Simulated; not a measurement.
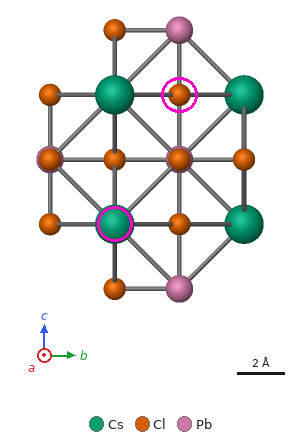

Perfect CsPbCl3. A ball-and-stick model of the atoms within 6.0 Å of one point, seen along the a axis.

Theory: DFT, PBEsol, PAW, plane waves. (plane-wave cutoff 420 eV; k-point mesh 1 × 1 × 1; mesh shifted by (0.25, 0.25, 0.25); no spin polarisation) Fermi-Dirac smearing of 0.01 eV. The axes drawn are those of the host's conventional cell.

A chlorine atom is replaced by caesium and a caesium atom is replaced by chlorine, the two sites 6.9 Å apart at the ringed places, in charge state 0. The supercell has 40 sites, and the atoms are relaxed at the host's cell.

How do the neighbours respond?

Answer. In the host the Cl atom has 2 Pb at 2.81 Å; the Cs atom ends with 8 Cl at 3.42 to 3.69 Å, 2 Pb at 3.53 Å. In the host the Cs atom has 12 Cl at 3.97 Å; the Cl atom ends with 2 Pb at 2.74 Å. Of the host's atoms, a chlorine atom moves furthest from its site, by 1.61 Å. The Cs atom itself moves about 0.15 Å from where it was put, the exact value depending on how a shift of the host is counted. The Cl atom itself moves about 2.72 Å from where it was put, the exact value depending on how a shift of the host is counted.

The relaxed defect, seen from the same direction:

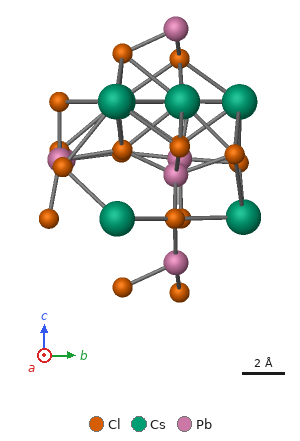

Time and hardware: the PBEsol relaxation behind this (40 atoms in its input) took 3.4 min (wall time) on 7 threads of Arm Neoverse V2. The command was `dft run in.yaml --threads 7 --pin off --max-ram 13300MiB --runs-dir r --events-out ev --progress --plain`. The machine was shared, so the time is rough. The program was a development build.
